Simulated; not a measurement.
System: SnS₂, space group P-3m1 (No. 164) (cell built by us, not taken from a database).

Input file:
```
crystal:
  lattice:
    - [3.7339699027, 0.0, 0.0]
    - [-1.8669849513, 3.2337127927, 0.0]
    - [0.0, 0.0, 6.081016474]
  atoms:
    - { symbol: Sn, position: [0.0, 0.0, 0.0] }
    - { symbol: S, position: [0.3333333333, 0.6666666667, 0.2372626319] }
    - { symbol: S, position: [0.6666666667, 0.3333333333, 0.7627373681] }
kpoints:
  mp_grid: { grid: [6, 6, 4] }
hamiltonian:
  xc: r2scan
scf:
  occupations: { method: fixed }
dielectric: {}
```

Launched with:
```bash
dft run input.yaml --threads 2 --pin off --max-ram 18432MiB --backend cpu --events-out ev --progress --plain --runs-dir out
```

Computed with an electronic-structure code: Born effective charges by linear response at the zone centre, in units of the proton charge, Cartesian axes of the given cell; DFT, r2SCAN, plane waves, PAW. Level: r2SCAN, no spin polarisation.

- periodic directions: 3
- potentials: PAW
- wave cutoff: 500 eV
- k mesh: 6×6×4

Describe the result: the mean Born effective charge of each atom. The cases: Sn; S 1; S 2.

The largest in size is that of Sn, 3.85 e, and the charges add up to 0.00 e. Sn is the most anisotropic: its diagonal components run from 1.63 to 4.97 e.

| atom | mean Born effective charge (e) | Born charge xx (e) | Born charge zz (e) |
| --- | --- | --- | --- |
| Sn | 3.85 | 4.967 | 1.630 |
| S 1 | −1.93 | −2.484 | −0.815 |
| S 2 | −1.93 | −2.484 | −0.815 |

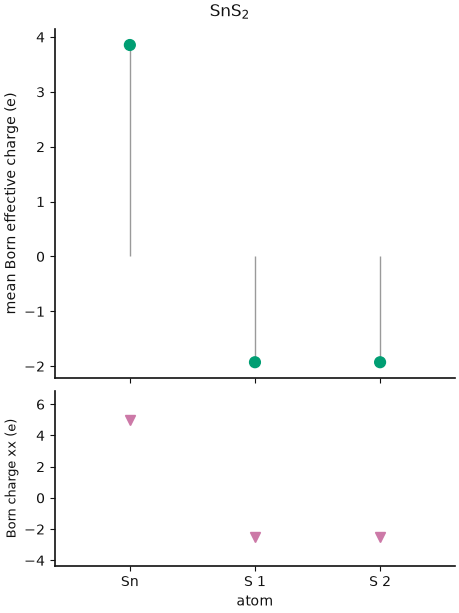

The run behind this (3 atoms in its input) took 1.8 min of wall time on 2 threads of AMD EPYC 7R13 (Zen 3), with a peak memory of 1.6 GiB. The host was shared, and the program was a development build.
